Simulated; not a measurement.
## Geometry relaxation, with input and output: PbTe

The run: geometry relaxation of PbTe (Fm-3m, 2 atoms in the cell). Method and program: DFT, PBE, all-electron LAPW, scalar-relativistic, no spin polarisation.

It belongs to a series of runs on one base structure; here: rocksalt relaxed under pressure, LAPW. Figures and captions count atoms from 1; the log counts them from 0 in places.

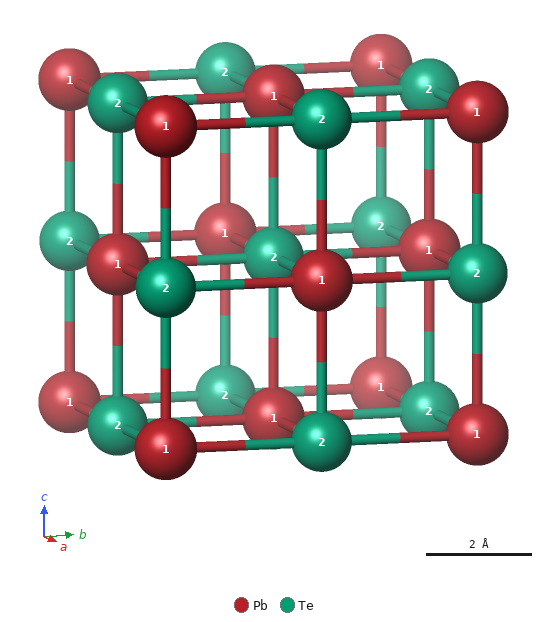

Fig. 1: The starting structure (ball-and-stick view of the cell 4 times as large as that of the calculation, set on its symmetry axes, seen slightly off an axis; atoms are numbered from 1 in the order of the input). Near neighbours in the crystal (not all of them lie inside the picture): Pb has 6 Te at 3.12 Å; Te has 6 Pb at 3.12 Å.

Input
```yaml
crystal:
  lattice:
    - [0.0, 3.1226151835, 3.1226151835]
    - [3.1226151835, 0.0, 3.1226151835]
    - [3.1226151835, 3.1226151835, 0.0]
  atoms:
    - { symbol: Pb, position: [0.0, 0.0, 0.0] }
    - { symbol: Te, position: [0.5, 0.5, 0.5] }
kpoints:
  mp_grid: { grid: [11, 11, 11] }
scf:
  occupations: { method: fermi_dirac, width: 0.1 }
hamiltonian:
  xc: pbe
  pseudopotentials: { kind: all_electron, lapw: { basis_error: 0.0005 } }
output:
  forces: true
  stress: true
  eigenvalues: true
relax:
  f_tol: 0.005
  max_steps: 12
  cell: { p_target: 8.2, stress_tol: 0.03 }
```

Launch command:
```bash
dft run input.yaml --threads 1 --pin off --max-ram 3584MiB --backend cpu --events-out ev --progress --plain --runs-dir out
```

The program's output
```
The last accepted step is kept in [file] (removed where the run ends without a failure and the disk answers)
LAPW: plane waves up to 7.753 Å⁻¹, error target 5.0e-4 eV per atom; small_component_spin mean_spin; Te in spheres of 1.488 Å, 24 of its electrons in bands, Dirac shells []; Pb in spheres of 1.541 Å, 36 of its electrons in bands, Dirac shells [] (how accurate: hamiltonian.pseudopotentials.lapw.basis_error, Limitations)
Engine: dft, x86_64-unknown-linux-gnu
Pseudopotentials: kind: all_electron
Pseudopotential: Pb, LAPW, valence charge 36, lapw/all_electron/scalar/gaussian/Pb, Koelling and Harmon's equation, gaussian nucleus
Pseudopotential: Te, LAPW, valence charge 24, lapw/all_electron/scalar/gaussian/Te, Koelling and Harmon's equation, gaussian nucleus
Functional definition: PBE
  parameter kappa = 0.804
  parameter beta = 0.06672455060314922
  exchange = pbe_x(kappa = kappa, mu = beta*pi^2/3)
  correlation = pbe_c(beta = beta)
Crystal: 2 atoms, lattice volume = 60.896 Å³
Basis set: ecut = 229.019570094515 eV, 531 PW (Γ), exchange–correlation at level 2
Bands: 36, of which v1, the nominal top of the filled ones, is band 30 counted from 1 (29 counted from 0)
Symmetry: 48 space group operations
Space group: Fm-3m (ITA 225), of the structure as read, at distance tolerance 3.9e-5 Å
k-points: 56 of 1331
Non-local potential: Pb, projectors of the file, none
Non-local potential: Te, projectors of the file, none
Initial density: superposition of atomic densities (chi_scale 0.1, normalization cell, long waves kept (reshape's long-wave potential 0.00 eV rms))
Initial wavefunctions: plane waves of lowest kinetic energy (no species holds an atomic orbital)
Functional: x = pbe(κ = 0.804, μ = 0.2195149727645171), c = pbe(β = 0.06672455060314922)
iter 1 solved again at ethr=5.17e-4 eV; its pass at ethr=1.00e-1 eV (dr2=3.10e-1 eV) is discarded
SCF iter   1: F=—  HF=-752951.636539 eV  |F-HF|=—  |Δ(HF+E_count)|=         —  Δρ=1.48e-2  dr2=3.11e-1  ethr=5.17e-4  ⟨swp⟩=2.6  Hψ=12543  notcnv=0
preconditioner: auto → none  [insulator: Δε(μ)=0.696 eV  Ē_g=16.419 eV  σ=0.100 eV  W_gap=0.94  n_scr=14 (ndim 8)  ℏωp=21.3 eV  f_vac=0.070  D(μ)=0.01/eV (n_scr^D=0)  ε∞_Penn≈2.7]
iter 2 solved again at ethr=1.18e-5 eV; its pass at ethr=5.17e-4 eV (dr2=7.06e-3 eV) is discarded
SCF iter   2: F=—  HF=-752951.557729 eV  |F-HF|=—  |Δ(HF+E_count)|=   7.88e-2  Δρ=3.88e-3  dr2=7.06e-3  ethr=1.18e-5  ⟨swp⟩=2.0  Hψ=10438  notcnv=0
SCF iter   3: F=—  HF=-752951.554540 eV  |F-HF|=—  |Δ(HF+E_count)|=   3.19e-3  Δρ=2.39e-3  dr2=4.72e-3  ethr=1.18e-5  ⟨swp⟩=2.2  Hψ=5977  notcnv=0
SCF iter   4: F=—  HF=-752951.555529 eV  |F-HF|=—  |Δ(HF+E_count)|=   9.90e-4  Δρ=1.07e-3  dr2=1.00e-3  ethr=7.86e-6  ⟨swp⟩=2.0  Hψ=5966  notcnv=0
SCF iter   5: F=—  HF=-752951.555644 eV  |F-HF|=—  |Δ(HF+E_count)|=   1.14e-4  Δρ=2.38e-4  dr2=4.56e-5  ethr=1.67e-6  ⟨swp⟩=2.1  Hψ=5972  notcnv=0
SCF iter   6: F=—  HF=-752951.555659 eV  |F-HF|=—  |Δ(HF+E_count)|=   1.48e-5  Δρ=3.55e-5  dr2=1.03e-6  ethr=7.60e-8  ⟨swp⟩=2.7  Hψ=6022  notcnv=0
SCF iter   7: F=-752951.555660 eV  HF=-752951.555660 eV  |F-HF|=2.71e-8  |Δ(HF+E_count)|=   1.16e-6  Δρ=4.92e-6  dr2=1.33e-8  ethr=1.71e-9  ⟨swp⟩=3.0  Hψ=6189  notcnv=0
SCF 1 converged in 7 iterations: F = -752951.555660 eV  dr2 = 1.33e-8
relax step   1: F+E_penalty+E_count = -752951.55565985 eV  Δ(F+E_penalty+E_count) = +0.000e0 eV  max|allowed force component| = 1.471e-30 eV/Å  Δτ_max = 0.0000 Å  P = +8.237 GPa  Ω = 60.896 Å³  (7 SCF iters, accepted)
Crystal: 2 atoms, lattice volume = 60.960 Å³
Basis set: ecut = 228.85772751156412 eV, 531 PW (Γ), exchange–correlation at level 2
Initial density: handed on by an earlier stage of this run
Initial wavefunctions: those handed on with the density
iter 1 solved again at ethr=1.81e-9 eV; its pass at ethr=1.00e-1 eV (dr2=1.09e-6 eV) is discarded
SCF iter   1: F=—  HF=-752951.558966 eV  |F-HF|=—  |Δ(HF+E_count)|=         —  Δρ=2.78e-5  dr2=1.19e-6  ethr=1.81e-9  ⟨swp⟩=4.6  Hψ=10274  notcnv=0
preconditioner: auto → none  [insulator: Δε(μ)=0.647 eV  Ē_g=16.632 eV  σ=0.100 eV  W_gap=0.92  n_scr=14 (ndim 8)  ℏωp=21.3 eV  f_vac=0.092  D(μ)=0.02/eV (n_scr^D=0)  ε∞_Penn≈2.6]
iter 2 solved again at ethr=5.02e-11 eV; its pass at ethr=1.81e-9 eV (dr2=3.01e-8 eV) is discarded
SCF iter   2: F=-752951.558966 eV  HF=-752951.558966 eV  |F-HF|=5.94e-8  |Δ(HF+E_count)|=   4.04e-7  Δρ=6.19e-6  dr2=3.01e-8  ethr=5.02e-11  ⟨swp⟩=2.0  Hψ=10131  notcnv=0
SCF 2 converged in 2 iterations: F = -752951.558966 eV  dr2 = 3.01e-8
relax step   2: F+E_penalty+E_count = -752951.55896569 eV  Δ(F+E_penalty+E_count) = -3.306e-3 eV  max|allowed force component| = 7.478e-31 eV/Å  Δτ_max = 0.0000 Å  P = +8.160 GPa  Ω = 60.960 Å³  (2 SCF iters, rejected (line search))
Crystal: 2 atoms, lattice volume = 60.926 Å³
Basis set: ecut = 228.9424370639654 eV, 531 PW (Γ), exchange–correlation at level 2
iter 1 solved again at ethr=5.08e-10 eV; its pass at ethr=1.00e-1 eV (dr2=3.05e-7 eV) is discarded
SCF iter   1: F=—  HF=-752951.557239 eV  |F-HF|=—  |Δ(HF+E_count)|=         —  Δρ=1.47e-5  dr2=3.23e-7  ethr=5.08e-10  ⟨swp⟩=4.6  Hψ=10248  notcnv=0
preconditioner: auto → none  [insulator: Δε(μ)=0.645 eV  Ē_g=16.635 eV  σ=0.100 eV  W_gap=0.92  n_scr=14 (ndim 8)  ℏωp=21.3 eV  f_vac=0.092  D(μ)=0.02/eV (n_scr^D=0)  ε∞_Penn≈2.6]
iter 2 solved again at ethr=2.97e-11 eV; its pass at ethr=5.08e-10 eV (dr2=1.78e-8 eV) is discarded
SCF iter   2: F=-752951.557239 eV  HF=-752951.557239 eV  |F-HF|=3.86e-8  |Δ(HF+E_count)|=   2.08e-7  Δρ=3.47e-6  dr2=1.78e-8  ethr=2.97e-11  ⟨swp⟩=2.0  Hψ=10127  notcnv=0
SCF 3 converged in 2 iterations: F = -752951.557239 eV  dr2 = 1.78e-8
relax step   3: F+E_penalty+E_count = -752951.55723853 eV  Δ(F+E_penalty+E_count) = -1.579e-3 eV  max|allowed force component| = 4.766e-31 eV/Å  Δτ_max = 0.0000 Å  P = +8.200 GPa  Ω = 60.926 Å³  (2 SCF iters, accepted)
iter 1 solved again at ethr=3.11e-11 eV; its pass at ethr=1.00e-1 eV (dr2=1.86e-8 eV) is discarded
SCF iter   1: F=—  HF=-752951.557239 eV  |F-HF|=—  |Δ(HF+E_count)|=         —  Δρ=3.47e-6  dr2=1.79e-8  ethr=3.11e-11  ⟨swp⟩=6.8  Hψ=12612  notcnv=0  reapply=8
preconditioner: auto → none  [insulator: Δε(μ)=0.646 eV  Ē_g=16.634 eV  σ=0.100 eV  W_gap=0.92  n_scr=14 (ndim 8)  ℏωp=21.3 eV  f_vac=0.092  D(μ)=0.02/eV (n_scr^D=0)  ε∞_Penn≈2.6]
SCF iter   2: F=-752951.557239 eV  HF=-752951.557239 eV  |F-HF|=3.38e-9  |Δ(HF+E_count)|=   5.79e-8  Δρ=1.34e-6  dr2=1.97e-9  ethr=2.98e-11  ⟨swp⟩=2.4  Hψ=5999  notcnv=0
SCF 4 converged in 2 iterations: F = -752951.557239 eV  dr2 = 1.97e-9
relax step   4: F+E_penalty+E_count = -752951.55723853 eV  Δ(F+E_penalty+E_count) = +5.821e-10 eV  max|allowed force component| = 6.903e-31 eV/Å  Δτ_max = 0.0000 Å  P = +8.200 GPa  Ω = 60.926 Å³  stress off target by 7.76e-5 GPa  SCF on the basis re-selected at this cell (its energy is not comparable with the rows above)  (2 SCF iters)
```

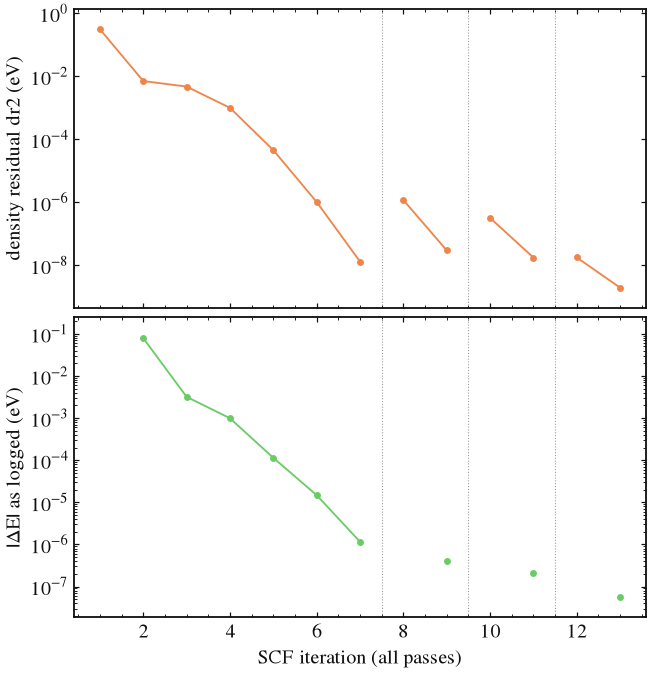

Fig. 2: Convergence of the self-consistent field: density residual dr2 and size of the energy change against the SCF iteration. The dotted lines part the SCF passes of the relaxation: geometry steps, rejected trials and re-solves on a re-selected basis. The passes take 7, 2, 2 and 2 iterations.

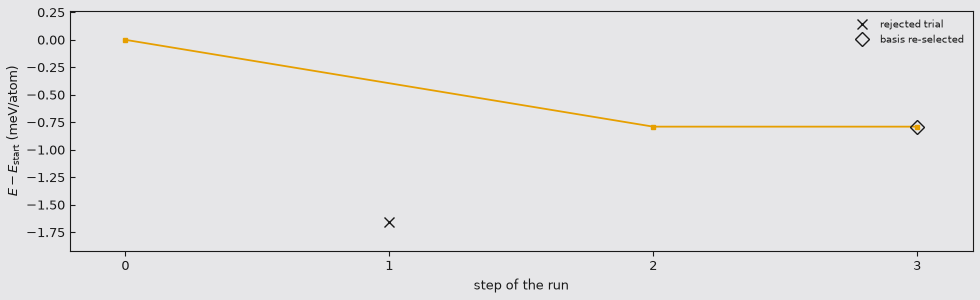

Fig. 3: Progress of the relaxation, step by step (the first geometry is step 0 here and step 1 in the log). Over 2 geometry steps the energy falls by 0.8 meV per atom. All forces vanish by symmetry, so only the cell relaxes. Pressure: 8.24 GPa at the start and 8.20 GPa at the end. The line search rejected the trial step at point 1 (counted from 0) and went back. No atom moves by more than 0.005 Å. The cell stays as it was. The space group stays Fm-3m (No. 225). A last SCF at the same geometry on a re-selected plane-wave basis shifts the energy by next to nothing (0.0 meV per atom).

```
basis re-selected at this cell: Δ(F+E_penalty+E_count) = +5.821e-10 eV, ΔP = -0.000 GPa vs the last step (what re-selecting the basis moved, after the strain that the cell walked since its last selection, with what the two solves' SCF thresholds leave and, on support functions, any second-order correction that the steps lacked; it is no measure of the basis error at this ecutwfc). This SCF's stress stands 7.76e-5 GPa from its target on what of the cell is left free (relax.cell.stress_tol is 3.00e-2 GPa) and its largest allowed force component is 6.90e-31 eV/Å (relax.f_tol is 5.00e-3 eV/Å): within both
SCF converged after 2 iterations
Free energy (F): -752951.557239 eV
Harris-Foulkes:  -752951.557239 eV  (|F-HF|=3.38e-9)
Internal energy: -752951.556325 eV  (E = F + TS)
E sigma→0 (E₀):  -752951.556782 eV
Entropy (-TS):   -0.000914 eV (-0.457 meV/atom)
Fermi energy:    14.190686 eV
--- Per-component energies (eV) ---
  E_band       = -3297.323514
  E_kinetic    = 850235.658994
  E_xc         = -15373.456691
  E_electrostatic = -1587813.758628  (all electrons and nuclei)
  E_smearing   = -0.000914  (= −TS)
  E_closure    = 0.000000  (closes the sum)
  E_atoms      = -752944.279139  (free atoms, spherical and without spin; not in F)
  Σ components = -752951.557239   (vs F -752951.557239, Δ=0.00e0)
  Basis errors (estimates in eV, not in F): energy 1.8e-4 per atom: plane waves 1.7e-4 (9.4e-5 summed), levels above the bands 8.2e-32, relativity 1.2e-8, radial functions 5.7e-6, core shells 7.2e-8; eigenvalues (radial functions only) 4.8e-7; not estimated: angular momenta, meshes, grids; target (lapw.basis_error) 5.0e-4; muffin-tin radii Te 1.488 Å, Pb 1.541 Å
--- Forces (eV/Å), atoms counted from 1 ---
  atom   1  Pb     0.00000000    -0.00000000     0.00000000
  atom   2  Te    -0.00000000     0.00000000    -0.00000000
  max |Σ_I F_I| component: 9.86e-31 eV/Å
--- Stress (GPa, compression-positive) ---
        8.199922      -0.000000      -0.000000
       -0.000000       8.199922      -0.000000
       -0.000000      -0.000000       8.199922
  P = ⅓ Tr σ = 8.1999 GPa (81.999 kbar)
--- Band table (eV; the first three rows and the last of 56) ---
  k-point 0: bands = ["-145.3163", "-125.6786", "-114.6972", "-114.6948", "-114.6948", "-114.6948", "-114.6928", "-114.6928", "-114.6928", "-95.3568", "-95.3568", "-95.3568", "-67.5248", "-67.5248", "-67.5248", "-22.7034", "-22.7034", "-22.6952", "-22.6952", "-22.6952", "-3.0669", "-3.0669", "-3.0501", "-3.0501", "-3.0501", "0.9403", "8.5630", "12.1089", "12.1089", "12.1089", "18.0477", "18.0477", "18.0477", "19.4407", "19.4407", "19.4407"]
  k-point 1: bands = ["-145.3163", "-125.6786", "-114.6972", "-114.6948", "-114.6948", "-114.6948", "-114.6928", "-114.6928", "-114.6928", "-95.3568", "-95.3568", "-95.3568", "-67.5248", "-67.5248", "-67.5248", "-22.7034", "-22.7034", "-22.6952", "-22.6952", "-22.6952", "-3.0686", "-3.0686", "-3.0499", "-3.0484", "-3.0484", "1.0220", "8.2095", "12.1330", "12.1330", "12.3392", "17.5252", "17.6387", "17.6387", "19.2872", "19.6187", "19.6187"]
  k-point 2: bands = ["-145.3163", "-125.6786", "-114.6972", "-114.6948", "-114.6948", "-114.6948", "-114.6928", "-114.6928", "-114.6928", "-95.3568", "-95.3568", "-95.3568", "-67.5248", "-67.5248", "-67.5248", "-22.7033", "-22.7033", "-22.6951", "-22.6950", "-22.6950", "-3.0739", "-3.0739", "-3.0494", "-3.0433", "-3.0433", "1.2632", "7.3874", "12.2077", "12.2077", "12.7976", "16.5918", "16.8220", "16.8220", "19.3075", "20.0932", "20.0932"]
  k-point 55: bands = ["-145.3163", "-125.6786", "-114.6972", "-114.6948", "-114.6948", "-114.6948", "-114.6928", "-114.6928", "-114.6928", "-95.3568", "-95.3568", "-95.3568", "-67.5248", "-67.5248", "-67.5248", "-22.7036", "-22.7028", "-22.6948", "-22.6945", "-22.6938", "-3.1431", "-3.0725", "-3.0430", "-3.0357", "-3.0119", "3.1956", "5.4477", "9.2238", "9.6215", "13.2026", "15.5559", "18.7434", "19.3366", "20.5361", "21.2664", "24.8604"]
--- Relaxed structure (3 steps of the walk, 2 accepted, 1 SCFs on fresh bases) ---
  F+E_penalty+E_count = -752951.55723853 eV   max|allowed force component| = 6.903e-31 eV/Å   (the final SCF, on the basis selected at the relaxed cell)
  cell:  # Å, volume = 60.9263 Å³
    - [-2.038148813158236e-34, 3.1231411595752, 3.1231411595752]
    - [3.1231411595752, -5.095372032895591e-34, 3.1231411595752]
    - [3.1231411595752, 3.1231411595752, -9.171669659212063e-34]
  atoms:
    - { symbol: Pb, position: [-1.7620908415434277e-48, 1.6160107717781696e-48, 2.035990972353287e-48] }
    - { symbol: Te, position: [0.5, 0.5, 0.5] }
```

Trajectory as extended XYZ (Å, eV, eV/Å), 4 frames, from step=1 to step=4
```
2
Lattice="0.0000 3.1226 3.1226 3.1226 0.0000 3.1226 3.1226 3.1226 0.0000" Properties=species:S:1:pos:R:3:forces:R:3 step=1 energy=-752951.55566 pressure_GPa=8.24
Pb    0.0000    0.0000    0.0000    0.0000   0.0000   0.0000
Te    3.1226    3.1226    3.1226    0.0000   0.0000   0.0000
2
Lattice="0.0000 3.1237 3.1237 3.1237 0.0000 3.1237 3.1237 3.1237 0.0000" Properties=species:S:1:pos:R:3:forces:R:3 step=2 energy=-752951.55897 pressure_GPa=8.16 accepted=F
Pb    0.0000    0.0000    0.0000    0.0000   0.0000   0.0000
Te    3.1237    3.1237    3.1237    0.0000   0.0000   0.0000
2
Lattice="0.0000 3.1231 3.1231 3.1231 0.0000 3.1231 3.1231 3.1231 0.0000" Properties=species:S:1:pos:R:3:forces:R:3 step=3 energy=-752951.55724 pressure_GPa=8.20
Pb    0.0000    0.0000    0.0000    0.0000   0.0000   0.0000
Te    3.1231    3.1231    3.1231    0.0000   0.0000   0.0000
2
Lattice="0.0000 3.1231 3.1231 3.1231 0.0000 3.1231 3.1231 3.1231 0.0000" Properties=species:S:1:pos:R:3:forces:R:3 step=4 energy=-752951.55724 pressure_GPa=8.20
Pb    0.0000    0.0000    0.0000    0.0000   0.0000   0.0000
Te    3.1231    3.1231    3.1231    0.0000   0.0000   0.0000
```

Key numbers

```csv
quantity,value
outcome,converged
space group (tolerance 0.01 Å),Fm-3m (225)
electrons in bands,60
free energy,−752951.5572 eV
Fermi energy,14.191 eV
pressure,8.20 GPa
final volume,60.93 Å³
largest force (length of the vector) at the end,under 0.001 eV/Å
final cell,"a = 4.417 Å, b = 4.417 Å, c = 4.417 Å, α = 60.00°, β = 60.00°, γ = 60.00°"
hardware,"1 thread of Intel Xeon (Granite Rapids), 32 GiB of memory available, shared host"
wall time,25 s
peak memory,0.49 GiB
```

Spin–orbit coupling is left out, which matters for Pb. The cell was relaxed to the target pressure of the input; what is minimised is then the enthalpy E + pV.
